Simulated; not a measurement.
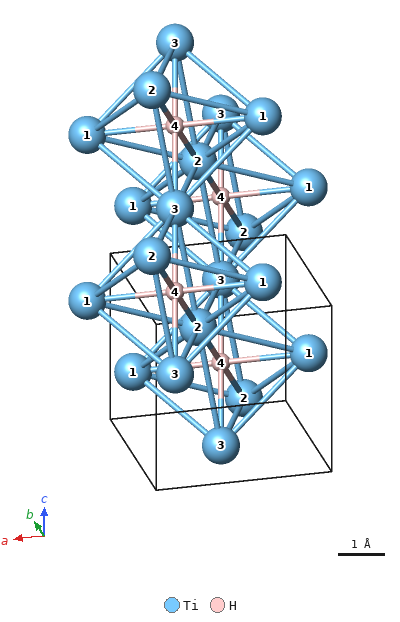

Fig. 1: The input geometry (ball-and-stick view of the cell of the calculation, repeated 1 × 2 × 2, seen at an oblique angle; atoms are numbered from 1 in the order of the input). An atom can appear more than once, as a periodic image. Near neighbours in the periodic cell (some may lie outside the picture): Ti has 2 H at 1.99 Å and 8 Ti at 2.81 Å; H has 6 Ti at 1.99 Å.

Ti3H: band-structure calculation

- system: Ti3H (4 atoms in the cell)
- method: DFT PBE, scalar-relativistic, plane waves, PAW, no spin polarisation

The structure was made by a generator, so it may or may not be a known phase. Figures and captions count atoms from 1; the log counts them from 0 in places.

Output
```
scf.n_extra_bands = 10 over 19 filled bands (N_el = 37.0): the run solves 29 bands
Engine: dft, x86_64-unknown-linux-gnu
Pseudopotentials: kind: paw
Pseudopotential: Ti, paw, valence charge 12, recommended cutoff 420 eV (normal), Ti.paw
Pseudopotential: H, paw, valence charge 1, recommended cutoff 420 eV (normal), H.paw
Functional definition: PBE
  parameter kappa = 0.804
  parameter beta = 0.06672455060314922
  exchange = pbe_x(kappa = kappa, mu = beta*pi^2/3)
  correlation = pbe_c(beta = beta)
Crystal: 4 atoms, lattice volume = 62.819 Å³
Basis set: ecut = 420 eV, 1237 PW (Γ), exchange–correlation on 54×54×54 points (8 copies of the dense FFT grid, shifted against one another)
Bands: 29, of which v1, the nominal top of the filled ones, is band 19 counted from 1 (18 counted from 0)
Symmetry: 48 space group operations
Space group: Pm-3m (ITA 221), of the structure as read, at distance tolerance 4.0e-5 Å
k-points: 84 of 1728
Non-local potential: Ti, projectors of the file, l = 0: 3, l = 1: 2, l = 2: 3, l = 3: 1
Non-local potential: H, projectors of the file, l = 0: 2, l = 1: 1
PAW form: soft (Blöchl's): semilocal exchange-correlation on the pseudo side does not see the compensation charge
PAW one-centre angular grid: Ti, 590 points (default); XC on 64 Gauss nodes
PAW one-centre angular grid: H, 110 points (default); XC on 64 Gauss nodes
Initial density: superposition of atomic densities (neutral atoms: chi_scale 0, normalization atom), corrected by the library's trained network
Initial wavefunctions: pseudopotential atomic-orbital guess
Functional: x = pbe(κ = 0.804, μ = 0.2195149727645171), c = pbe(β = 0.06672455060314922)
SCF iter   1: F=—  HF=-7513.202567 eV  |F-HF|=—  |Δ(HF+E_count)|=         —  Δρ=5.25e-3  dr2=2.79e-2  ethr=1.77e-3  ⟨swp⟩=4.3  Hψ=8961  notcnv=0
preconditioner: auto → Kerker (q_TF=auto, 2.498 Å⁻¹)  [metal: Δε(μ)=0.012 eV  Ē_g=4.048 eV  σ=0.100 eV  W_gap=0.07  n_scr=18 (ndim 8)  ℏωp=16.9 eV  f_vac=0.000  D(μ)=5.32/eV (n_scr^D=80)]
SCF iter   2: F=—  HF=-7513.197978 eV  |F-HF|=—  |Δ(HF+E_count)|=   4.59e-3  Δρ=3.02e-3  dr2=1.04e-2  ethr=7.54e-5  ⟨swp⟩=1.6  Hψ=3243  notcnv=0
SCF iter   3: F=—  HF=-7513.195692 eV  |F-HF|=—  |Δ(HF+E_count)|=   2.29e-3  Δρ=5.16e-4  dr2=3.28e-4  ethr=2.80e-5  ⟨swp⟩=2.0  Hψ=2765  notcnv=0
SCF iter   4: F=—  HF=-7513.195620 eV  |F-HF|=—  |Δ(HF+E_count)|=   7.15e-5  Δρ=1.66e-4  dr2=2.55e-5  ethr=8.86e-7  ⟨swp⟩=2.0  Hψ=2758  notcnv=0
SCF iter   5: F=—  HF=-7513.195611 eV  |F-HF|=—  |Δ(HF+E_count)|=   8.97e-6  Δρ=4.65e-5  dr2=2.43e-6  ethr=6.88e-8  ⟨swp⟩=2.1  Hψ=2839  notcnv=0
SCF iter   6: F=-7513.195612 eV  HF=-7513.195612 eV  |F-HF|=1.87e-8  |Δ(HF+E_count)|=   2.13e-8  Δρ=1.10e-5  dr2=7.10e-8  ethr=2.70e-10  ⟨swp⟩=9.7  Hψ=13968  notcnv=0
SCF 1 converged in 6 iterations: F = -7513.195612 eV  dr2 = 7.10e-8
  greatest PAW one-centre occupation: 0.999 electrons in one spin orbital (limit 2), on the Ti atom at site 0 (counted from 0), in its partial waves of l = 0
NSCF: frozen V_eff on 86 k-points
NSCF: frozen V_eff on 120 k-points
SCF converged after 6 iterations
Free energy (F): -7513.195612 eV
Harris-Foulkes:  -7513.195612 eV  (|F-HF|=1.87e-8)
Internal energy: -7513.169485 eV  (E = F + TS)
E sigma→0 (E₀):  -7513.182548 eV
Entropy (-TS):   -0.026126 eV (-6.532 meV/atom)
Fermi energy:    10.809198 eV
--- Per-component energies (eV) ---
  E_band       = -560.366335
  E_kinetic    = 834.519073
  E_local      = -3032.994319  (includes V_loc(G=0)·N_el)
  E_nonlocal   = 29.933398
  E_hartree    = 1251.049604
  E_xc         = -300.772664
  E_vxc        = -376.674041  (∫ρ·V_xc dr)
  E_paw        = -3145.725692  (= ΣΔE_a)
  E_vpaw       = -517.250413  (= ΣTr[D̂ρ^β])
  E_aug_tail   = -0.000788  (compensation charges beyond the density's cutoff)
  E_ewald      = -3149.178096
  E_smearing   = -0.026126  (= −TS)
  E_closure    = -0.000000  (closes the sum)
  Σ components = -7513.195612   (vs F -7513.195612, Δ=0.00e0)
--- Forces (eV/Å), atoms counted from 1 ---
  atom   1  Ti     0.00000000     0.00000000     0.00000000
  atom   2  Ti    -0.00000000    -0.00000000    -0.00000000
  atom   3  Ti     0.00000000     0.00000000     0.00000000
  atom   4  H      0.00000000    -0.00000000    -0.00000000
  max |Σ_I F_I| component: 4.08e-29 eV/Å
--- Stress (GPa, compression-positive) ---
        0.034492       0.000000       0.000000
        0.000000       0.034492       0.000000
        0.000000       0.000000       0.034492
  P = ⅓ Tr σ = 0.0345 GPa (0.345 kbar)
--- Band table (eV; the first three rows and the last of 84) ---
  k-point 0: bands = ["-45.9220", "-45.7356", "-45.7356", "-22.4331", "-22.4331", "-22.4331", "-22.0396", "-22.0396", "-22.0396", "-21.8191", "-21.8191", "-21.8191", "2.0167", "6.8099", "9.5181", "9.5181", "9.5181", "9.6005", "9.6005", "12.9258", "12.9258", "12.9258", "13.8190", "13.8190", "14.5034", "14.5034", "14.5034", "14.5607", "14.8839"]
  k-point 1: bands = ["-45.9191", "-45.7384", "-45.7356", "-22.4271", "-22.4271", "-22.4244", "-22.0415", "-22.0415", "-22.0404", "-21.8314", "-21.8235", "-21.8235", "2.0765", "6.8696", "9.5383", "9.5548", "9.5548", "9.5894", "9.6649", "12.8483", "12.8483", "12.8912", "13.7061", "13.8212", "14.0735", "14.0735", "14.2454", "14.5001", "14.8841"]
  k-point 2: bands = ["-45.9109", "-45.7465", "-45.7355", "-22.4099", "-22.4099", "-22.3984", "-22.0476", "-22.0476", "-22.0427", "-21.8670", "-21.8355", "-21.8355", "2.2459", "7.0432", "9.5460", "9.5955", "9.6639", "9.6639", "9.8520", "12.6061", "12.6061", "12.7948", "13.3198", "13.6304", "13.6304", "13.7216", "13.8246", "14.3240", "14.8845"]
  k-point 83: bands = ["-45.7958", "-45.7958", "-45.7958", "-22.7222", "-22.3665", "-22.3665", "-22.3665", "-21.8395", "-21.8395", "-21.8395", "-21.8327", "-21.8327", "5.4827", "8.5214", "8.5214", "8.5214", "8.7359", "11.4437", "11.4437", "11.4437", "12.5925", "12.5925", "12.5925", "12.6901", "12.6901", "12.6901", "13.4565", "13.4565", "14.5648"]
--- Löwdin populations: 4 sites ---
  site symbol       q [e]
     0     Ti     11.8498
     1     Ti     11.8498
     2     Ti     11.8498
     3      H      1.1956
  spilling = 0.006893 (of n_electrons = 37.000000)
--- Bader charges: 4 sites ---
  site symbol  charge [e]  shift [e]
     0     Ti      0.3002     0.0001
     1     Ti      0.3002     0.0001
     2     Ti      0.3002     0.0001
     3      H     -0.9006     0.0004
  estimated error of the sums over rays = 1.9e-4 e
```

File bader_charges.tsv
```
# site	symbol	x_ang	y_ang	z_ang	partial_charge_e	electrons	volume_ang3	relative_density_drop	shared_charge_e	partial_wave_shift_e
# quadrature_error_electrons = 1.9e-4
0	Ti	0.0000	1.9876	1.9876	0.30019	21.69981	19.04	-	0.30019	0.00014
1	Ti	1.9876	0.0000	1.9876	0.30019	21.69981	19.04	-	0.30019	0.00014
2	Ti	1.9876	1.9876	0.0000	0.30019	21.69981	19.04	-	0.30019	0.00014
3	H	1.9876	1.9876	1.9876	-0.90058	1.90058	5.71	-	-0.90058	0.00041
```

File populations.tsv
```
# site	symbol	l	j	q
# orbitals = lowdin
# n_electrons = 37.000000
# spilling = 0.006893
0	Ti	0_3S	-	1.928323
0	Ti	0_4S	-	0.870154
0	Ti	1_3P	-	5.986256
0	Ti	2_3D	-	3.065049
1	Ti	0_3S	-	1.928323
1	Ti	0_4S	-	0.870154
1	Ti	1_3P	-	5.986256
1	Ti	2_3D	-	3.065049
2	Ti	0_3S	-	1.928323
2	Ti	0_4S	-	0.870154
2	Ti	1_3P	-	5.986256
2	Ti	2_3D	-	3.065049
3	H	0_1S	-	1.195605
```

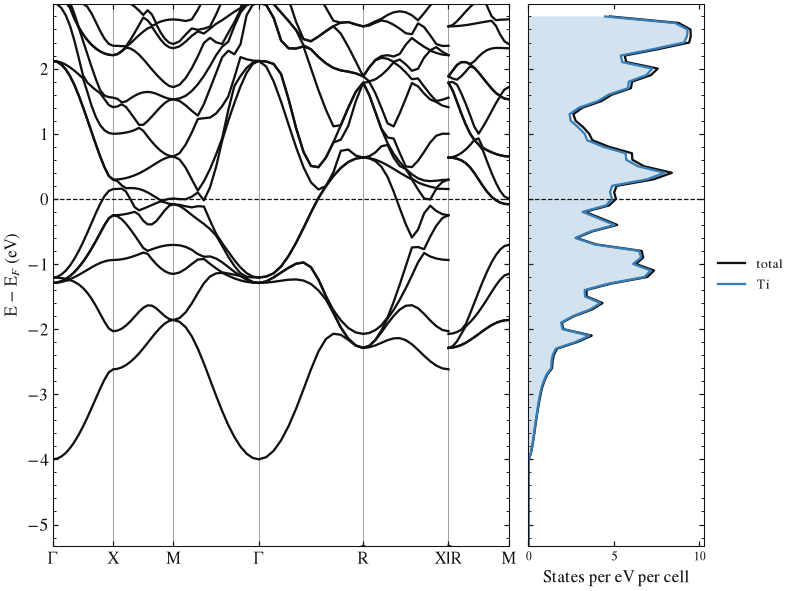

Fig. 2: Band structure along Γ–X–M–Γ–R–X|R–M and density of states (projected on Löwdin-orthogonalised atomic shells), with energies from the Fermi level. Bands cross the Fermi level: a metal at this level of theory.

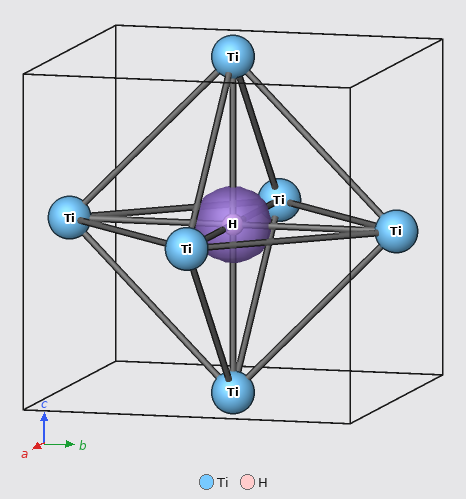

Fig. 3: Isosurface of the electron localisation function at 0.9 (purple), seen slightly off an axis. Core shells and regions of very low density are left out. Sticks mark near contacts. The outline is the cell set on symmetry axes. Values along some short contacts: Ti–H (1.99 Å): the ELF climbs to about 1 towards the hydrogen, as it does in any bond to H. Ti–Ti (2.81 Å): the ELF is about 0.30 at the midpoint; no shared electron pair. The plotted fields are those of the smooth pseudo-waves, so they aren't physical inside the PAW spheres.

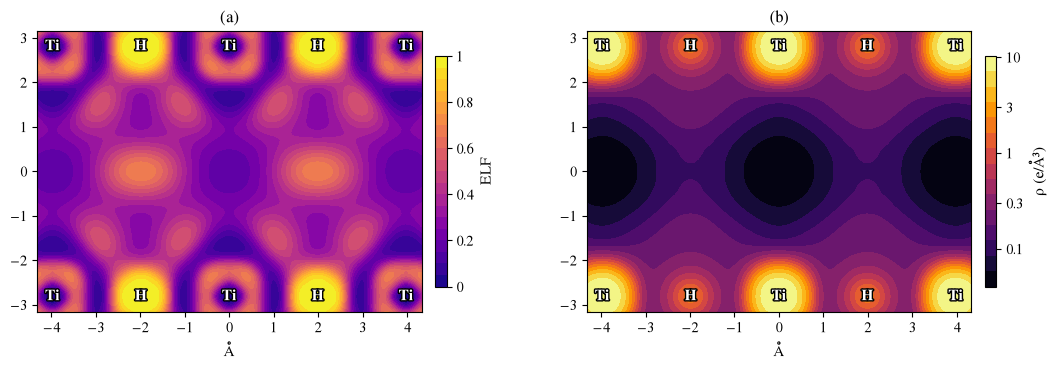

Fig. 4: (a) ELF; (b) valence electron density on the (011) plane of the conventional cell. The section cuts through Ti and H sites. Ti–H (1.99 Å): ρ is about 0.37 e/Å³ halfway, with its minimum of 0.31 e/Å³ about 1.1 Å from Ti; the ELF climbs to about 1 towards the hydrogen. Away from the nuclei the density in this plane falls to 0.04 e/Å³ at its lowest.  The strong features right at Ti lie inside the PAW spheres (semicore, d or f shells) and say nothing about bonding.

This output came from the following input.

Input file
```yaml
crystal:
  lattice:
    - [3.9752377532, 0.0, 0.0]
    - [0.0, 3.9752377532, 0.0]
    - [0.0, 0.0, 3.9752377532]
  atoms:
    - { symbol: Ti, position: [0.0, 0.5, 0.5] }
    - { symbol: Ti, position: [0.5, 0.0, 0.5] }
    - { symbol: Ti, position: [0.5, 0.5, 0.0] }
    - { symbol: H, position: [0.5, 0.5, 0.5] }
basis:
  ecutwfc: 420
kpoints:
  mp_grid: { grid: [12, 12, 12] }
  band_path:
    path:
      - [[0.0, 0.0, 0.0], [0.0, 0.5, 0.0], [0.5, 0.5, 0.0], [0.0, 0.0, 0.0], [0.5, 0.5, 0.5], [0.0, 0.5, 0.0]]
      - [[0.5, 0.5, 0.5], [0.5, 0.5, 0.0]]
    npoints: 14
hamiltonian:
  xc: pbe
scf:
  occupations: { method: gaussian, width: 0.1 }
  n_extra_bands: 10
output:
  forces: true
  stress: true
  eigenvalues: true
  populations: true
  dos: { projected: true, de: 0.02, nscf_kmesh: { grid: [15, 15, 15] } }
  bader: true
  write_density: true
  write_potential: true
  elf: true
  volumetric_format: npy
```

Launch command:
```bash
dft run input.yaml --threads 1 --pin off --max-ram 2560MiB --backend cpu --events-out ev --progress --plain --runs-dir out
```

Summary

| quantity | value |
| --- | --- |
| outcome | converged |
| space group (tolerance 0.01 Å) | Pm-3m (221) |
| electrons treated | 37 |
| free energy | −7513.1956 eV |
| Fermi energy | 10.809 eV |
| gap on the k-point mesh | none (metallic) |
| pressure | 0.03 GPa |
| largest force (length of the vector) | under 0.001 eV/Å |
| hardware | 1 thread of Intel Xeon @ 2.50GHz (Skylake/Cascade Lake), 189 GiB of memory available, shared host |
| wall time | 93 s |
| peak memory | 0.43 GiB |
